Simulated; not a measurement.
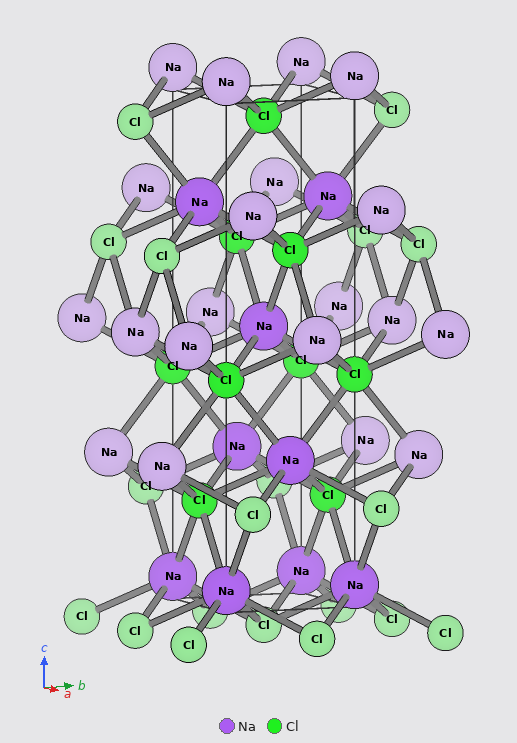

This ball-and-stick model is shown slightly off an axis. The conventional unit cell is outlined; an atom on or near a face, edge or corner is repeated at each equivalent position. Bonded atoms from the next cells complete the picture, in fainter colours.

NaCl, space group I4_1md (No. 109), a = 3.704 Å, b = 3.704 Å, c = 13.641 Å, α = 90.00°, β = 90.00°, γ = 90.00°. Its origin is a structure type filled with these elements by a generator (whether the compound takes this form wasn't checked). Earlier steps of the study may have refined or changed the cell and positions. It was run through an electronic-structure code as a DFT input.

This one geometry was computed with an electronic-structure code (DFT, plane waves, PAW) at three levels of theory: HSE06, LDA and PBE.

Which level gives the highest pressure at this volume, and what does that say about its equilibrium volume?

Highest: PBE (0.0 GPa), which points to the largest equilibrium volume. Lowest, with the smallest volume: LDA (-2.9 GPa). Levels within 0.5 GPa of each other can't be told apart.

How does the band gap change with the level of theory?

LDA: a gap of 4.03 eV, indirect; PBE: a gap of 4.43 eV, indirect; HSE06: a gap of 5.75 eV, indirect.

Collect the results in a table.

| level | cutoff (eV) | k-mesh of the run's cell | gap (eV) | pressure (GPa) |
| --- | --- | --- | --- | --- |
| HSE06 | 420 | 6×6×6 | 5.75 | -0.5 |
| LDA | 420 | 8×8×8 | 4.03 | -2.9 |
| PBE | 420 | 8×8×8 | 4.43 | 0.0 |

Gaps are taken on the k-mesh, the band path or extra points of each run.

Wall-clock times with 4 atoms in the input: LDA single point, 78 s; PBE single point, 85 s; HSE06 single point, 28 min. They ran on one thread of Arm Neoverse V1. Launch command: `dft run input.yaml --threads 1 --pin off --max-ram 2560MiB --backend cpu --events-out ev --progress --plain --runs-dir out`. The times give a sense of scale, and aren't a controlled comparison. The hosts were shared with other jobs. The program was a development build.
